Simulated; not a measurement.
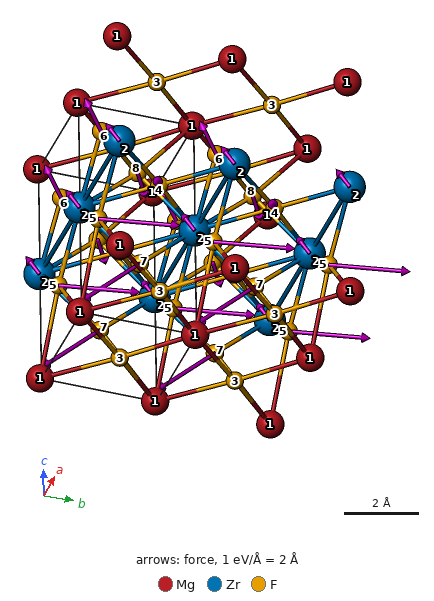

Starting geometry of a crystal of MgZrF6 (built on the AlSiNi6-123 type type) with the computed forces as purple arrows. Style: ball-and-stick. Shown: the cell of the calculation, repeated 2 × 2 × 1 with one cell outlined, from a free direction.

Case: shaken.

Method: DFT, PBEsol, plane waves, PAW. (plane-wave cutoff 420 eV; k-point mesh 6 × 6 × 4; occupations fermi dirac; smearing width 0.05 eV; no spin polarisation; cell and atoms relaxed; force threshold 0.01 eV/Å; at most 120 steps)

What follows when this structure is relaxed?

It isn't relaxed: the largest force vector, on F7, is 1.29 eV/Å. The final displacements have little in common with the starting forces (cosine between the two patterns 0.02). The atom that moves furthest relative to the cell is Mg1 (2.61 Å along [1 −3 0]). By element the largest moves are Mg 2.61 Å, F 1.23 Å, Zr 0.51 Å. Cell: a 3.382 → 3.730 Å (+10.3 %), b 3.325 → 4.918 Å (+47.9 %), c 7.062 → 5.550 Å (−21.4 %), β 92.0° → 90.0°, γ 90.7° → 67.7°. Volume +18.7 %. Near-neighbour distances that change, for instance: Mg1–F3 2.412 → 5.595 Å, Mg1–F6 4.260 → 2.125 Å, Mg1–F5 4.233 → 2.125 Å, Zr2–F4 2.415 → 4.195 Å. New bonds form: Mg1–F5 (4.23 → 2.12 Å), Mg1–F6 (4.26 → 2.12 Å). Bonds break: Mg1–F3 (2.41 → 4.17 Å), Mg1–F3 (2.41 → 5.60 Å), Zr2–F4 (2.30 → 3.23 Å), Zr2–F4 (2.36 → 3.23 Å). Among the angles between lasting bonds that change: F3–Mg1–F3 92.8° → 157.0°, Mg1–F3–Mg1 92.8° → 157.0°, Zr2–F5–Zr2 97.9° → 114.0°. The space group (tolerance 0.01 Å) goes from P1 (No. 1) to Amm2 (No. 38). The energy falls by 629 meV per atom in 45 accepted moves (53 points after the start). Largest force component: 1.2 eV/Å at the start, 0.00065 eV/Å at the end. The pressure goes from −1.09 to 0.01 GPa. The line search rejected the trial step at point 29 of the run, counted from 0. The SCF was repeated 7 times at an unchanged geometry on a basis and grid sized afresh for the cell, which shifted the energy by 83.4 meV per atom at most. Cost: 5.7 min on 4 threads of Intel(R) Xeon(R) Processor @ 2.70GHz (shared host), peak memory 0.57 GiB.
